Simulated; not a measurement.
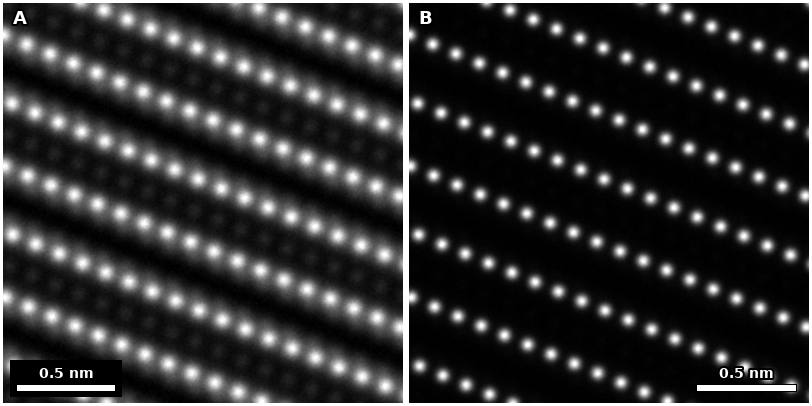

Two simulated images of the same area of Th2N3 (P-3m1, No. 164) along [310], with a probe of 0.50 Å. One is incoherent Z contrast (Z^1.7 per atom), the other the projected potential of neutral atoms blurred by the probe (iDPC-like, thin sample). Brightness is counted from the darkest point of the image. Shot noise was added. Structure used: the geometry relaxed at fixed volume with the program, DFT r2SCAN, scalar-relativistic, plane waves, PAW.

> Which panel is which, and how can one tell?

B is the Z-contrast image and A the potential image. The columns of 1 N per repeat reach about 2 % of the brightest peak (1 Th) in B but about 22 % in A, mainly since the potential grows much more slowly with atomic number. The N columns show clearly in A alone.

The r2SCAN fixed-volume relaxation behind this (5 atoms in its input) took 18 s on 8 threads (processor not recorded). The program was a development build.
